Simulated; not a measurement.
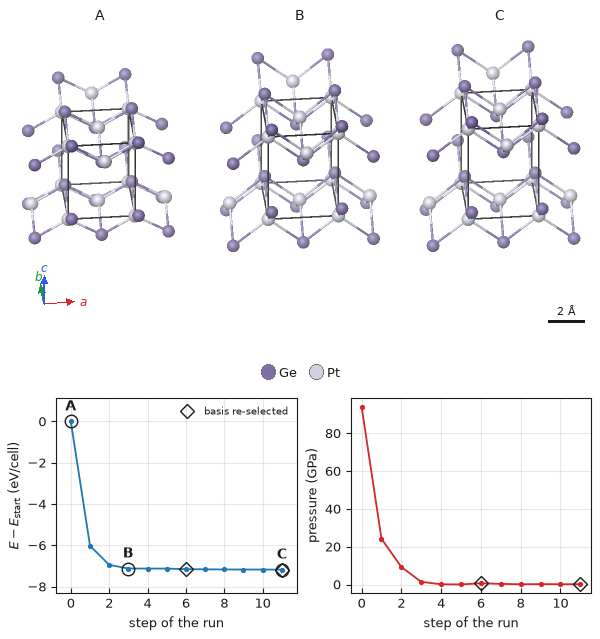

Frames of a relaxation of solid GePt (built on the litharge_129 type) (coarse preliminary run), marked on the history of the run. The picture is a ball-and-stick view of the cell of the calculation, seen from a free direction.

Case: litharge type (P4/nmm, No. 129).

Computed with DFT PBE, scalar-relativistic, plane waves, PAW. Settings: plane-wave cutoff 420 eV; k-point mesh 6 × 6 × 4; occupations gaussian; smearing width 0.1 eV; no spin polarisation; cell and atoms relaxed; force threshold 0.04 eV/Å; at most 70 steps.

What happens along the run?

The largest moves relative to the cell, 0.23 Å, are those of Ge atoms. Pt stays in place. The drawn cell changes as follows: a = b 3.738 → 3.940 Å (+5.4 %), c 4.723 → 5.831 Å (+23.5 %); the volume changes by +37.2 %. Among the contacts that change: Ge–Pt 2.174 → 2.538 Å, Pt–Pt 2.643 → 2.786 Å. Among the angles between lasting bonds that change: Pt–Ge–Pt 118.6° → 101.8°, Ge–Pt–Ge 118.6° → 101.8°, Ge–Pt–Ge 105.1° → 113.4°. The space group stays P4/nmm (No. 129). The energy falls by 7.176 eV per cell of the calculation in 9 accepted moves (11 points after the start). Largest force component: 13 eV/Å at the start, 0.0079 eV/Å at the end. The pressure goes from 94.09 to 0.16 GPa. The SCF was repeated twice at an unchanged geometry on a basis and grid sized afresh for the cell, which shifted the energy by 28.1 meV per cell of the calculation at most. The run took 36 s on 1 thread of Intel(R) Xeon(R) 6975P-C (Granite Rapids) (shared host), peak memory 0.46 GiB. Energy changes below include the shifts from bases selected anew. From step 0 to 3: Ge atoms move most (0.36 Å), volume +24.1 %, energy −7.122 eV per cell of the calculation. From step 3 to 11: Ge atoms move most (0.17 Å), volume +10.6 %, energy −53.6 meV per cell of the calculation.
